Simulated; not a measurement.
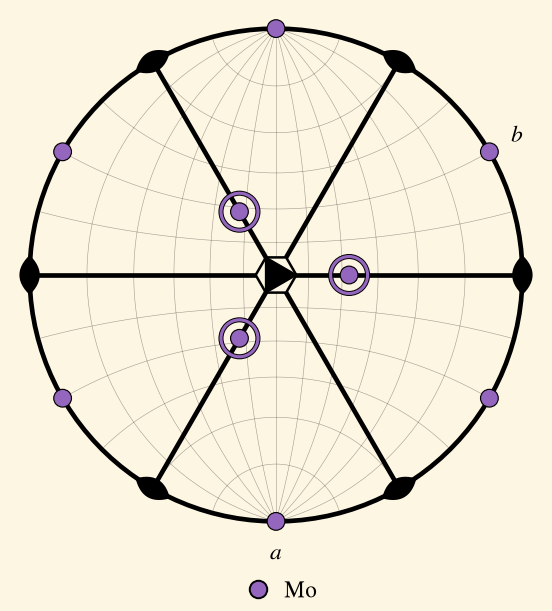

For Mo, the geometry relaxed with DFT, RPBE, plane waves (420 eV) with PAW, scalar-relativistic; the starting structure was generated, so it need not be a known form of this composition: directions from one molybdenum atom at (1/3, 2/3, 1/4) to its bonded neighbours, in stereographic projection down c (filled: above the plane of the page or in it, open: below). The drawing is computed from the coordinates (standard cell, symmetry found to 0.002 Å).

Neighbours are counted up to 3.10 Å for Mo. The symmetry elements of the site are drawn in: heavy lines are mirror planes (a heavy rim: a mirror in the plane of the page); lens, triangle, square and hexagon are 2-, 3-, 4- and 6-fold axes, a lens in an open square is −4, a triangle in an open hexagon −6; thin dashed diameters join the ends of axes that lie in the page; a small open circle marks inversion.

```yaml
crystal:
  lattice:
    - [2.77084, 0.00000, 0.00000]
    - [-1.38542, 2.39962, 0.00000]
    - [0.00000, 0.00000, 4.91793]
  atoms:
    - { symbol: Mo, position: [0.33333, 0.66667, 0.25000] }
    - { symbol: Mo, position: [0.66667, 0.33333, 0.75000] }
```

**How many neighbours are there, and at what angles?**

12: 6 Mo at 2.77 Å, 6 Mo at 2.93 Å. Angles between bonds: 56° (6×), 60° (6×), 62° (12×), 90° (12×), 114° (3×), 118° (12×), 120° (6×), 148° (6×), 180° (3×).

**What is the site's symmetry in the crystal?**

Point group -6m2 (D3h), order 12: one −6 axis, three twofold axes, four mirror planes. In No. 194, P6₃/mmc this is Wyckoff position 2c.

Time and hardware: the RPBE relaxation behind this (2 atoms in its input) needed 9.5 s on 2 threads of Arm Neoverse V1. The host was shared with other jobs. The program was a development build.
